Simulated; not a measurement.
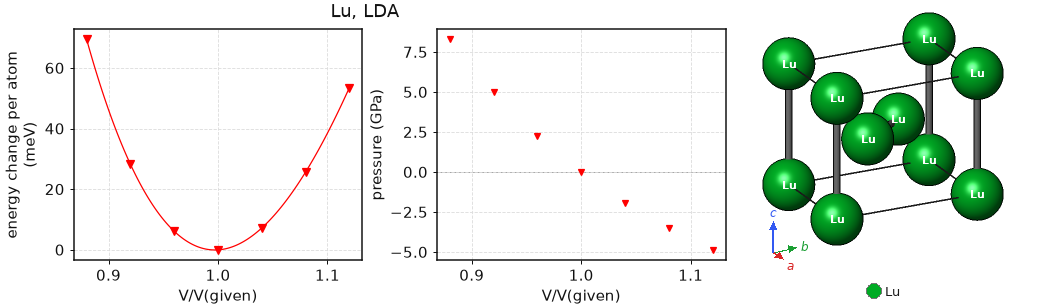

Figure. Energy change per atom and pressure against V/V(given) for Lu, space group P6/mmm (No. 191). The conventional cell is drawn beside the plot.

V(given) is 25.73 Å³/atom.

A third-order Birch–Murnaghan fit gives V0 = 25.65 Å³/atom, B0 = 52.4 GPa and B′ = 3.4. The energy change per atom is 69.44 meV at V/V(given) 0.88 and 53.51 meV at 1.12; the lowest computed point is at V/V(given) 1.00 (0.00 meV), in a single well. The pressure falls from 8.29 GPa at V/V(given) 0.88 to −4.87 GPa at 1.12, and changes sign near 1.00.

How it was computed, with an electronic-structure code: plane-wave DFT, scalar-relativistic PAW made under PBE with cores redone for the functional, no dispersion; the given relaxed cell is scaled uniformly, energy at zero smearing counts from the unscaled cell, pressure at the given Fermi-Dirac smearing is positive in compression. Level: LDA, no spin polarisation.

```tsv
setting	value
wave cutoff	420 eV
smearing width	0.1 eV
k mesh	8×8×11
```

Cell as given: a = 5.217 Å, b = 5.217 Å, c = 3.274 Å, α = 90.00°, β = 90.00°, γ = 120.00°; 3 atoms.

Timing: 7 timed runs behind this (inputs of 3 atoms) took 5.5 to 8.4 s of wall time each (median 7.2 s), on 2 threads of Intel Xeon Platinum 8375C (Ice Lake). The hosts were shared with other jobs. The program was a development build.
